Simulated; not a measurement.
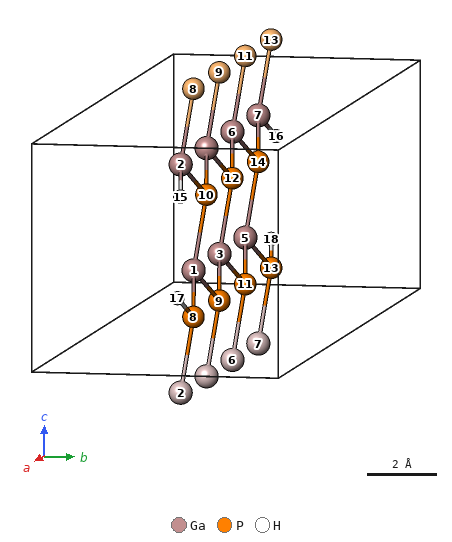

**Figure 1.** The structure as given in the input (ball-and-stick view of the cell of the calculation, with the vacuum cut short, seen slightly off an axis; neighbours outside the cell are drawn fainter; atoms are numbered from 1 in the order of the input).

**Geometry relaxation, with input and output: Ga₇P₇H₄ (part 1 of 4)**

- system: Ga₇P₇H₄ (18 atoms in the cell)
- method: DFT PBE, scalar-relativistic, plane waves, PAW, no spin polarisation

It belongs to a series of runs on one base structure; here: armchair ribbon, 7 formula units a period, edges capped with H. Figures and captions count atoms from 1; the log counts them from 0 in places.

## The program's output
```
Engine: dft, x86_64-unknown-linux-gnu
Pseudopotentials: kind: paw
Pseudopotential: Ga, paw, valence charge 13, recommended cutoff 420 eV (normal), Ga.paw
Pseudopotential: P, paw, valence charge 5, recommended cutoff 420 eV (normal), P.paw
Pseudopotential: H, paw, valence charge 1, recommended cutoff 420 eV (normal), H.paw
Functional definition: PBE
  parameter kappa = 0.804
  parameter beta = 0.06672455060314922
  exchange = pbe_x(kappa = kappa, mu = beta*pi^2/3)
  correlation = pbe_c(beta = beta)
Crystal: 18 atoms, lattice volume = 1532.218 Å³
Basis set: ecut = 420 eV, 29961 PW (Γ), exchange–correlation on 320×144×96 points (8 copies of the dense FFT grid, shifted against one another)
Bands: 83, of which v1, the nominal top of the filled ones, is band 65 counted from 1 (64 counted from 0)
Symmetry: 2 space group operations
Space group: Pm (ITA 6), of the structure as read, at distance tolerance 1.2e-4 Å
k-points: 3 of 5 (time reversal used)
Non-local potential: Ga, projectors of the file, l = 0: 2, l = 1: 2, l = 2: 3, l = 3: 1
Non-local potential: P, projectors of the file, l = 0: 2, l = 1: 2, l = 2: 2
Non-local potential: H, projectors of the file, l = 0: 2, l = 1: 1
PAW form: soft (Blöchl's): semilocal exchange-correlation on the pseudo side does not see the compensation charge
PAW one-centre angular grid: Ga, 590 points (default); XC on 64 Gauss nodes
PAW one-centre angular grid: P, 110 points (default); XC on 64 Gauss nodes
PAW one-centre angular grid: H, 110 points (default); XC on 64 Gauss nodes
Initial density: superposition of atomic densities (neutral atoms: chi_scale 0, normalization atom), corrected by the library's trained network
Initial wavefunctions: pseudopotential atomic-orbital guess
Functional: x = pbe(κ = 0.804, μ = 0.2195149727645171), c = pbe(β = 0.06672455060314922)
SCF iter   1: F=—  HF=-31832.935551 eV  |F-HF|=—  |Δ(HF+E_count)|=         —  Δρ=1.64e-3  dr2=7.28e-2  ethr=1.77e-3  ⟨swp⟩=10.0  Hψ=1239  notcnv=0  defer=4
preconditioner: auto → Resta (q_TF=auto, 1.809 Å⁻¹)  ε∞=1.7  [insulator: Δε(μ)=2.168 eV  Ē_g=13.412 eV  σ=0.050 eV  W_gap=1.00  n_scr=150 (ndim 8)  ℏωp=10.8 eV  f_vac=0.687  D(μ)=0.00/eV (n_scr^D=0)  ε∞_Penn≈1.7  vacuum switching on, ρ_ref=1.3e-2 e/Å³]
SCF iter   2: F=—  HF=-31832.923437 eV  |F-HF|=—  |Δ(HF+E_count)|=   1.21e-2  Δρ=7.24e-4  dr2=1.29e-2  ethr=5.60e-5  ⟨swp⟩=2.7  Hψ=510  notcnv=0  defer=29
SCF iter   3: F=—  HF=-31832.928497 eV  |F-HF|=—  |Δ(HF+E_count)|=   5.06e-3  Δρ=3.54e-4  dr2=6.33e-3  ethr=9.92e-6  ⟨swp⟩=2.0  Hψ=440  notcnv=0  defer=29
SCF iter   4: F=—  HF=-31832.930014 eV  |F-HF|=—  |Δ(HF+E_count)|=   1.52e-3  Δρ=1.52e-4  dr2=1.06e-3  ethr=4.87e-6  ⟨swp⟩=2.0  Hψ=278  notcnv=0  defer=29
SCF iter   5: F=—  HF=-31832.930427 eV  |F-HF|=—  |Δ(HF+E_count)|=   4.12e-4  Δρ=6.39e-5  dr2=9.62e-5  ethr=8.19e-7  ⟨swp⟩=3.7  Hψ=465  notcnv=0  defer=29
SCF iter   6: F=—  HF=-31832.930514 eV  |F-HF|=—  |Δ(HF+E_count)|=   8.74e-5  Δρ=1.94e-5  dr2=8.72e-6  ethr=7.40e-8  ⟨swp⟩=2.0  Hψ=332  notcnv=0  defer=29
SCF iter   7: F=—  HF=-31832.930518 eV  |F-HF|=—  |Δ(HF+E_count)|=   3.68e-6  Δρ=7.12e-6  dr2=9.77e-7  ethr=6.71e-9  ⟨swp⟩=2.0  Hψ=310  notcnv=0  defer=29
SCF iter   8: F=-31832.930522 eV  HF=-31832.930521 eV  |F-HF|=9.57e-7  |Δ(HF+E_count)|=   3.28e-6  Δρ=2.52e-6  dr2=8.18e-8  ethr=7.69e-11  ⟨swp⟩=22.7  Hψ=2678  notcnv=0
SCF 1 converged in 8 iterations: F = -31832.930522 eV  dr2 = 8.18e-8
  greatest PAW one-centre occupation: 0.995 electrons in one spin orbital (limit 2), on the Ga atom at site 6 (counted from 0), in its partial waves of l = 2
relax step   1: F+E_penalty+E_count = -31832.93052204 eV  Δ(F+E_penalty+E_count) = +0.000e0 eV  max|allowed force component| = 3.839e-1 eV/Å  Δτ_max = 0.0000 Å  P = -0.111 GPa  Ω = 1532.218 Å³  fix = [a, b, alpha, beta, gamma]  reactions: a -0.209, b +0.010 GPa; alpha +0.009 GPa/rad  (8 SCF iters, dr2 threshold 1.00e-7 eV, accepted)
Crystal: 18 atoms, lattice volume = 1531.875 Å³
Basis set: ecut = 420 eV, 29945 PW (Γ), exchange–correlation on 320×144×96 points (8 copies of the dense FFT grid, shifted against one another)
Initial density: handed on by an earlier stage of this run
Initial wavefunctions: those handed on with the density
iter 1 solved again at ethr=1.46e-4 eV; its pass at ethr=3.10e-3 eV (dr2=1.90e-1 eV) is discarded
SCF iter   1: F=—  HF=-31833.192705 eV  |F-HF|=—  |Δ(HF+E_count)|=         —  Δρ=4.46e-3  dr2=1.94e-1  ethr=1.46e-4  ⟨swp⟩=5.0  Hψ=1243  notcnv=0
preconditioner: auto → Resta (q_TF=auto, 1.809 Å⁻¹)  ε∞=1.7  [insulator: Δε(μ)=2.239 eV  Ē_g=13.414 eV  σ=0.050 eV  W_gap=1.00  n_scr=150 (ndim 8)  ℏωp=10.8 eV  f_vac=0.686  D(μ)=0.00/eV (n_scr^D=0)  ε∞_Penn≈1.7  vacuum switching on, ρ_ref=1.3e-2 e/Å³]
SCF iter   2: F=—  HF=-31833.168290 eV  |F-HF|=—  |Δ(HF+E_count)|=   2.44e-2  Δρ=2.16e-3  dr2=4.11e-2  ethr=1.46e-4  ⟨swp⟩=3.7  Hψ=391  notcnv=0
SCF iter   3: F=—  HF=-31833.173381 eV  |F-HF|=—  |Δ(HF+E_count)|=   5.09e-3  Δρ=6.93e-4  dr2=3.51e-2  ethr=3.16e-5  ⟨swp⟩=3.7  Hψ=409  notcnv=0  defer=9
SCF iter   4: F=—  HF=-31833.166879 eV  |F-HF|=—  |Δ(HF+E_count)|=   6.50e-3  Δρ=1.87e-4  dr2=1.30e-3  ethr=2.70e-5  ⟨swp⟩=3.0  Hψ=347  notcnv=0  defer=9
SCF iter   5: F=—  HF=-31833.166801 eV  |F-HF|=—  |Δ(HF+E_count)|=   7.84e-5  Δρ=7.36e-5  dr2=9.96e-5  ethr=9.99e-7  ⟨swp⟩=2.0  Hψ=327  notcnv=0  defer=8
SCF iter   6: F=—  HF=-31833.166820 eV  |F-HF|=—  |Δ(HF+E_count)|=   1.86e-5  Δρ=2.39e-5  dr2=1.24e-5  ethr=7.66e-8  ⟨swp⟩=2.0  Hψ=290  notcnv=0  defer=8
SCF iter   7: F=-31833.166822 eV  HF=-31833.166822 eV  |F-HF|=1.32e-8  |Δ(HF+E_count)|=   2.86e-6  Δρ=7.69e-6  dr2=1.16e-6  ethr=1.38e-9  ⟨swp⟩=21.3  Hψ=2618  notcnv=0
SCF 2 converged in 7 iterations: F = -31833.166822 eV  dr2 = 1.16e-6
relax step   2: F+E_penalty+E_count = -31833.16682250 eV  Δ(F+E_penalty+E_count) = -2.363e-1 eV  max|allowed force component| = 4.386e-1 eV/Å  Δτ_max = 0.1934 Å  P = -0.074 GPa  Ω = 1531.875 Å³  energy of the carried Pulay correction = +2.583e-5 eV  fix = [a, b, alpha, beta, gamma]  reactions: a -0.144, b +0.023 GPa; alpha -0.017 GPa/rad  (7 SCF iters, dr2 threshold 1.80e-6 eV, accepted)
[... from here on the SCF iterations and repeated set-up lines of each step are left out, up to the last step ...]
SCF 3 converged in 7 iterations: F = -31833.297666 eV  dr2 = 4.78e-7
relax step   3: F+E_penalty+E_count = -31833.29766613 eV  Δ(F+E_penalty+E_count) = -1.308e-1 eV  max|allowed force component| = 6.739e-1 eV/Å  Δτ_max = 0.1793 Å  P = -0.034 GPa  Ω = 1530.371 Å³  energy of the carried Pulay correction = +1.391e-4 eV  fix = [a, b, alpha, beta, gamma]  reactions: a -0.092, b +0.003 GPa; alpha -0.038 GPa/rad  (7 SCF iters, dr2 threshold 1.80e-6 eV, accepted)
SCF 4 converged in 7 iterations: F = -31833.434586 eV  dr2 = 1.11e-6
relax step   4: F+E_penalty+E_count = -31833.43458618 eV  Δ(F+E_penalty+E_count) = -1.369e-1 eV  max|allowed force component| = 2.838e-1 eV/Å  Δτ_max = 0.2000 Å  P = -0.001 GPa  Ω = 1527.438 Å³  energy of the carried Pulay correction = +3.603e-4 eV  fix = [a, b, alpha, beta, gamma]  reactions: a -0.025, b +0.018 GPa; alpha -0.016 GPa/rad  (7 SCF iters, dr2 threshold 1.80e-6 eV, accepted)
SCF 5 converged in 7 iterations: F = -31833.494941 eV  dr2 = 9.23e-7
relax step   5: F+E_penalty+E_count = -31833.49494103 eV  Δ(F+E_penalty+E_count) = -6.035e-2 eV  max|allowed force component| = 3.366e-1 eV/Å  Δτ_max = 0.1974 Å  P = -0.089 GPa  Ω = 1524.894 Å³  energy of the carried Pulay correction = +5.525e-4 eV  fix = [a, b, alpha, beta, gamma]  reactions: a -0.139, b -0.050 GPa; alpha -0.023 GPa/rad  (7 SCF iters, dr2 threshold 1.80e-6 eV, accepted)
SCF 6 converged in 7 iterations: F = -31833.557681 eV  dr2 = 1.08e-6
relax step   6: F+E_penalty+E_count = -31833.55768145 eV  Δ(F+E_penalty+E_count) = -6.274e-2 eV  max|allowed force component| = 1.433e-1 eV/Å  Δτ_max = 0.2000 Å  P = -0.039 GPa  Ω = 1523.669 Å³  energy of the carried Pulay correction = +6.451e-4 eV  fix = [a, b, alpha, beta, gamma]  reactions: a -0.074, b -0.004 GPa; alpha -0.008 GPa/rad  (7 SCF iters, dr2 threshold 1.80e-6 eV, accepted)
SCF 7 converged in 8 iterations: F = -31833.604245 eV  dr2 = 1.02e-7
relax step   7: F+E_penalty+E_count = -31833.60424516 eV  Δ(F+E_penalty+E_count) = -4.656e-2 eV  max|allowed force component| = 1.306e-1 eV/Å  Δτ_max = 0.1955 Å  P = -0.036 GPa  Ω = 1521.574 Å³  energy of the carried Pulay correction = +8.037e-4 eV  fix = [a, b, alpha, beta, gamma]  reactions: a -0.095, b -0.002 GPa; alpha -0.005 GPa/rad  (8 SCF iters, dr2 threshold 1.28e-6 eV, accepted)
SCF 8 converged in 8 iterations: F = -31833.643336 eV  dr2 = 1.04e-7
relax step   8: F+E_penalty+E_count = -31833.64333644 eV  Δ(F+E_penalty+E_count) = -3.909e-2 eV  max|allowed force component| = 1.522e-1 eV/Å  Δτ_max = 0.1945 Å  P = -0.007 GPa  Ω = 1519.382 Å³  energy of the carried Pulay correction = +9.700e-4 eV  fix = [a, b, alpha, beta, gamma]  reactions: a -0.084, b +0.057 GPa; alpha -0.018 GPa/rad  (8 SCF iters, dr2 threshold 1.07e-6 eV, accepted)
SCF 9 converged in 8 iterations: F = -31833.675356 eV  dr2 = 1.57e-7
relax step   9: F+E_penalty+E_count = -31833.67535627 eV  Δ(F+E_penalty+E_count) = -3.202e-2 eV  max|allowed force component| = 2.409e-1 eV/Å  Δτ_max = 0.1992 Å  P = -0.113 GPa  Ω = 1517.381 Å³  energy of the carried Pulay correction = +1.122e-3 eV  fix = [a, b, alpha, beta, gamma]  reactions: a -0.201, b -0.057 GPa; alpha +0.005 GPa/rad  (8 SCF iters, dr2 threshold 1.45e-6 eV, accepted)
SCF 10 converged in 8 iterations: F = -31833.720150 eV  dr2 = 1.28e-7
relax step  10: F+E_penalty+E_count = -31833.72015048 eV  Δ(F+E_penalty+E_count) = -4.479e-2 eV  max|allowed force component| = 1.507e-1 eV/Å  Δτ_max = 0.1956 Å  P = -0.077 GPa  Ω = 1515.904 Å³  energy of the carried Pulay correction = +1.234e-3 eV  fix = [a, b, alpha, beta, gamma]  reactions: a -0.192, b -0.005 GPa; alpha -0.009 GPa/rad  (8 SCF iters, dr2 threshold 1.80e-6 eV, accepted)
SCF 11 converged in 8 iterations: F = -31833.762452 eV  dr2 = 1.40e-7
relax step  11: F+E_penalty+E_count = -31833.76245220 eV  Δ(F+E_penalty+E_count) = -4.230e-2 eV  max|allowed force component| = 9.082e-2 eV/Å  Δτ_max = 0.1921 Å  P = -0.051 GPa  Ω = 1514.970 Å³  energy of the carried Pulay correction = +1.305e-3 eV  fix = [a, b, alpha, beta, gamma]  reactions: a -0.123, b +0.005 GPa; alpha +0.011 GPa/rad  (8 SCF iters, dr2 threshold 1.42e-6 eV, accepted)
SCF 12 converged in 10 iterations: F = -31833.798511 eV  dr2 = 1.75e-9
relax step  12: F+E_penalty+E_count = -31833.79851145 eV  Δ(F+E_penalty+E_count) = -3.606e-2 eV  max|allowed force component| = 1.209e-1 eV/Å  Δτ_max = 0.1946 Å  P = -0.060 GPa  Ω = 1513.403 Å³  energy of the carried Pulay correction = +1.425e-3 eV  fix = [a, b, alpha, beta, gamma]  reactions: a -0.118, b -0.022 GPa; alpha -0.004 GPa/rad  (10 SCF iters, dr2 threshold 5.16e-7 eV, accepted)
SCF 13 converged in 10 iterations: F = -31833.840650 eV  dr2 = 2.31e-9
relax step  13: F+E_penalty+E_count = -31833.84064966 eV  Δ(F+E_penalty+E_count) = -4.214e-2 eV  max|allowed force component| = 7.425e-2 eV/Å  Δτ_max = 0.1951 Å  P = -0.034 GPa  Ω = 1511.912 Å³  energy of the carried Pulay correction = +1.538e-3 eV  fix = [a, b, alpha, beta, gamma]  reactions: a -0.081, b +0.000 GPa; alpha -0.008 GPa/rad  (10 SCF iters, dr2 threshold 9.13e-7 eV, accepted)
SCF 14 converged in 9 iterations: F = -31833.869565 eV  dr2 = 1.92e-8
relax step  14: F+E_penalty+E_count = -31833.86956527 eV  Δ(F+E_penalty+E_count) = -2.892e-2 eV  max|allowed force component| = 2.019e-1 eV/Å  Δτ_max = 0.1942 Å  P = -0.082 GPa  Ω = 1510.349 Å³  energy of the carried Pulay correction = +1.657e-3 eV  fix = [a, b, alpha, beta, gamma]  reactions: a -0.132, b -0.061 GPa; alpha -0.020 GPa/rad  (9 SCF iters, dr2 threshold 3.45e-7 eV, accepted)
SCF 15 converged in 8 iterations: F = -31833.899765 eV  dr2 = 2.03e-7
relax step  15: F+E_penalty+E_count = -31833.89976533 eV  Δ(F+E_penalty+E_count) = -3.020e-2 eV  max|allowed force component| = 1.987e-1 eV/Å  Δτ_max = 0.1951 Å  P = -0.073 GPa  Ω = 1508.744 Å³  energy of the carried Pulay correction = +1.780e-3 eV  fix = [a, b, alpha, beta, gamma]  reactions: a -0.131, b -0.050 GPa; alpha -0.034 GPa/rad  (8 SCF iters, dr2 threshold 1.80e-6 eV, accepted)
SCF 16 converged in 8 iterations: F = -31833.927022 eV  dr2 = 1.82e-7
relax step  16: F+E_penalty+E_count = -31833.92702158 eV  Δ(F+E_penalty+E_count) = -2.726e-2 eV  max|allowed force component| = 9.985e-2 eV/Å  Δτ_max = 0.1958 Å  P = -0.074 GPa  Ω = 1507.427 Å³  energy of the carried Pulay correction = +1.881e-3 eV  fix = [a, b, alpha, beta, gamma]  reactions: a -0.138, b -0.047 GPa; alpha -0.020 GPa/rad  (8 SCF iters, dr2 threshold 1.80e-6 eV, accepted)
SCF 17 converged in 8 iterations: F = -31833.952564 eV  dr2 = 2.08e-7
relax step  17: F+E_penalty+E_count = -31833.95256374 eV  Δ(F+E_penalty+E_count) = -2.554e-2 eV  max|allowed force component| = 3.750e-2 eV/Å  Δτ_max = 0.1949 Å  P = -0.028 GPa  Ω = 1505.966 Å³  energy of the carried Pulay correction = +1.992e-3 eV  fix = [a, b, alpha, beta, gamma]  reactions: a -0.084, b +0.011 GPa; alpha +0.000 GPa/rad  (8 SCF iters, dr2 threshold 6.23e-7 eV, accepted)
SCF 18 converged in 9 iterations: F = -31833.969992 eV  dr2 = 1.44e-8
relax step  18: F+E_penalty+E_count = -31833.96999201 eV  Δ(F+E_penalty+E_count) = -1.743e-2 eV  max|allowed force component| = 1.023e-1 eV/Å  Δτ_max = 0.1966 Å  P = -0.074 GPa  Ω = 1504.253 Å³  energy of the carried Pulay correction = +2.124e-3 eV  fix = [a, b, alpha, beta, gamma]  reactions: a -0.093, b -0.084 GPa; alpha +0.000 GPa/rad  (9 SCF iters, dr2 threshold 8.79e-8 eV, accepted)
SCF 19 converged in 8 iterations: F = -31833.987837 eV  dr2 = 1.85e-7
relax step  19: F+E_penalty+E_count = -31833.98783662 eV  Δ(F+E_penalty+E_count) = -1.784e-2 eV  max|allowed force component| = 6.597e-2 eV/Å  Δτ_max = 0.1925 Å  P = -0.005 GPa  Ω = 1502.506 Å³  energy of the carried Pulay correction = +2.258e-3 eV  fix = [a, b, alpha, beta, gamma]  reactions: a -0.035, b +0.020 GPa; alpha -0.006 GPa/rad  (8 SCF iters, dr2 threshold 6.54e-7 eV, accepted)
SCF 20 converged in 8 iterations: F = -31833.997746 eV  dr2 = 2.08e-7
relax step  20: F+E_penalty+E_count = -31833.99774618 eV  Δ(F+E_penalty+E_count) = -9.910e-3 eV  max|allowed force component| = 1.228e-1 eV/Å  Δτ_max = 0.1972 Å  P = -0.025 GPa  Ω = 1500.401 Å³  energy of the carried Pulay correction = +2.419e-3 eV  fix = [a, b, alpha, beta, gamma]  reactions: a -0.049, b -0.033 GPa; alpha -0.019 GPa/rad  (8 SCF iters, dr2 threshold 2.72e-7 eV, accepted)
SCF 21 converged in 8 iterations: F = -31834.007986 eV  dr2 = 9.77e-8
relax step  21: F+E_penalty+E_count = -31834.00798568 eV  Δ(F+E_penalty+E_count) = -1.024e-2 eV  max|allowed force component| = 1.403e-1 eV/Å  Δτ_max = 0.1908 Å  P = -0.090 GPa  Ω = 1499.717 Å³  energy of the carried Pulay correction = +2.472e-3 eV  fix = [a, b, alpha, beta, gamma]  reactions: a -0.074, b -0.133 GPa; alpha +0.019 GPa/rad  (8 SCF iters, dr2 threshold 9.43e-7 eV, accepted)
SCF 22 converged in 8 iterations: F = -31834.020445 eV  dr2 = 2.24e-7
relax step  22: F+E_penalty+E_count = -31834.02044476 eV  Δ(F+E_penalty+E_count) = -1.246e-2 eV  max|allowed force component| = 1.528e-1 eV/Å  Δτ_max = 0.1913 Å  P = -0.108 GPa  Ω = 1497.868 Å³  energy of the carried Pulay correction = +2.614e-3 eV  fix = [a, b, alpha, beta, gamma]  reactions: a -0.085, b -0.184 GPa; alpha -0.017 GPa/rad  (8 SCF iters, dr2 threshold 1.23e-6 eV, accepted)
SCF 23 converged in 7 iterations: F = -31833.999487 eV  dr2 = 2.88e-7
relax step  23: F+E_penalty+E_count = -31833.99948700 eV  Δ(F+E_penalty+E_count) = +2.096e-2 eV  max|allowed force component| = 4.131e-1 eV/Å  Δτ_max = 0.0682 Å  P = +0.143 GPa  Ω = 1498.574 Å³  energy of the carried Pulay correction = +2.560e-3 eV  fix = [a, b, alpha, beta, gamma]  (7 SCF iters, dr2 threshold 1.46e-6 eV, rejected (line search))
SCF 24 converged in 11 iterations: F = -31834.030279 eV  dr2 = 2.50e-11
relax step  24: F+E_penalty+E_count = -31834.03027850 eV  Δ(F+E_penalty+E_count) = -9.834e-3 eV  max|allowed force component| = 3.565e-2 eV/Å  Δτ_max = 0.0327 Å  P = -0.027 GPa  Ω = 1497.978 Å³  energy of the carried Pulay correction = +2.606e-3 eV  fix = [a, b, alpha, beta, gamma]  reactions: a -0.041, b -0.031 GPa; alpha +0.002 GPa/rad  (11 SCF iters, accepted)
SCF 25 converged in 8 iterations: F = -31834.034908 eV  dr2 = 2.67e-8
relax step  25: F+E_penalty+E_count = -31834.03490843 eV  Δ(F+E_penalty+E_count) = -4.630e-3 eV  max|allowed force component| = 1.094e-2 eV/Å  Δτ_max = 0.0777 Å  P = -0.014 GPa  Ω = 1497.277 Å³  energy of the carried Pulay correction = +2.660e-3 eV  fix = [a, b, alpha, beta, gamma]  reactions: a -0.025, b -0.015 GPa; alpha +0.003 GPa/rad  (8 SCF iters, dr2 threshold 7.94e-8 eV, accepted)
SCF 26 converged in 12 iterations: F = -31834.040696 eV  dr2 = 1.50e-11
relax step  26: F+E_penalty+E_count = -31834.04069636 eV  Δ(F+E_penalty+E_count) = -5.788e-3 eV  max|allowed force component| = 6.845e-2 eV/Å  Δτ_max = 0.1464 Å  P = -0.031 GPa  Ω = 1496.145 Å³  energy of the carried Pulay correction = +2.747e-3 eV  fix = [a, b, alpha, beta, gamma]  reactions: a -0.027, b -0.051 GPa; alpha -0.005 GPa/rad  (12 SCF iters, accepted)
SCF 27 converged in 8 iterations: F = -31834.045576 eV  dr2 = 2.25e-7
relax step  27: F+E_penalty+E_count = -31834.04557569 eV  Δ(F+E_penalty+E_count) = -4.879e-3 eV  max|allowed force component| = 8.840e-2 eV/Å  Δτ_max = 0.1951 Å  P = -0.053 GPa  Ω = 1495.026 Å³  energy of the carried Pulay correction = +2.833e-3 eV  fix = [a, b, alpha, beta, gamma]  reactions: a -0.040, b -0.084 GPa; alpha -0.005 GPa/rad  (8 SCF iters, dr2 threshold 2.93e-7 eV, accepted)
SCF 28 converged in 8 iterations: F = -31834.049625 eV  dr2 = 1.32e-7
relax step  28: F+E_penalty+E_count = -31834.04962511 eV  Δ(F+E_penalty+E_count) = -4.049e-3 eV  max|allowed force component| = 7.434e-2 eV/Å  Δτ_max = 0.1688 Å  P = -0.058 GPa  Ω = 1493.914 Å³  energy of the carried Pulay correction = +2.919e-3 eV  fix = [a, b, alpha, beta, gamma]  reactions: a -0.038, b -0.101 GPa; alpha -0.006 GPa/rad  (8 SCF iters, dr2 threshold 4.88e-7 eV, accepted)
SCF 29 converged in 7 iterations: F = -31834.050940 eV  dr2 = 5.58e-8
relax step  29: F+E_penalty+E_count = -31834.05094040 eV  Δ(F+E_penalty+E_count) = -1.315e-3 eV  max|allowed force component| = 5.201e-2 eV/Å  Δτ_max = 0.0293 Å  P = -0.008 GPa  Ω = 1494.015 Å³  energy of the carried Pulay correction = +2.911e-3 eV  fix = [a, b, alpha, beta, gamma]  reactions: a -0.009, b -0.009 GPa; alpha +0.005 GPa/rad  (7 SCF iters, dr2 threshold 3.45e-7 eV, accepted)
SCF 30 converged in 8 iterations: F = -31834.052316 eV  dr2 = 3.51e-8
relax step  30: F+E_penalty+E_count = -31834.05231642 eV  Δ(F+E_penalty+E_count) = -1.376e-3 eV  max|allowed force component| = 2.661e-2 eV/Å  Δτ_max = 0.1043 Å  P = -0.032 GPa  Ω = 1493.144 Å³  energy of the carried Pulay correction = +2.978e-3 eV  fix = [a, b, alpha, beta, gamma]  reactions: a -0.022, b -0.051 GPa; alpha +0.000 GPa/rad  (8 SCF iters, dr2 threshold 1.69e-7 eV, accepted)
SCF 31 converged in 8 iterations: F = -31834.052584 eV  dr2 = 6.94e-9
relax step  31: F+E_penalty+E_count = -31834.05258390 eV  Δ(F+E_penalty+E_count) = -2.675e-4 eV  max|allowed force component| = 2.711e-2 eV/Å  Δτ_max = 0.0399 Å  P = -0.016 GPa  Ω = 1492.429 Å³  energy of the carried Pulay correction = +3.033e-3 eV  fix = [a, b, alpha, beta, gamma]  reactions: a -0.006, b -0.040 GPa; alpha -0.007 GPa/rad  (8 SCF iters, dr2 threshold 4.42e-8 eV, accepted)
SCF 32 converged in 7 iterations: F = -31834.052954 eV  dr2 = 8.61e-9
relax step  32: F+E_penalty+E_count = -31834.05295429 eV  Δ(F+E_penalty+E_count) = -3.704e-4 eV  max|allowed force component| = 1.062e-2 eV/Å  Δτ_max = 0.0209 Å  P = -0.015 GPa  Ω = 1492.138 Å³  energy of the carried Pulay correction = +3.056e-3 eV  fix = [a, b, alpha, beta, gamma]  reactions: a -0.002, b -0.041 GPa; alpha +0.002 GPa/rad  (7 SCF iters, dr2 threshold 4.59e-8 eV, accepted)
Basis set: ecut = 420 eV, 29159 PW (Γ), exchange–correlation on 320×144×90 points (8 copies of the dense FFT grid, shifted against one another)
Initial wavefunctions: pseudopotential atomic-orbital guess (no wavefunctions were taken with the density)
iter 1 solved again at ethr=5.58e-7 eV; its pass at ethr=3.10e-3 eV (dr2=7.26e-4 eV) is discarded
```

Cost: a run of the PBE cell relaxation behind this (18 atoms in its input) took 7.9 min of wall time on 4 threads of Intel Xeon 6975P-C (Granite Rapids), with a peak memory of 2.1 GiB. The command was `dft run input.yaml --threads 4 --pin off --max-ram 11264MiB --backend cpu --events-out ev --progress --plain --runs-dir out`. The host was shared, and the program was a development build.
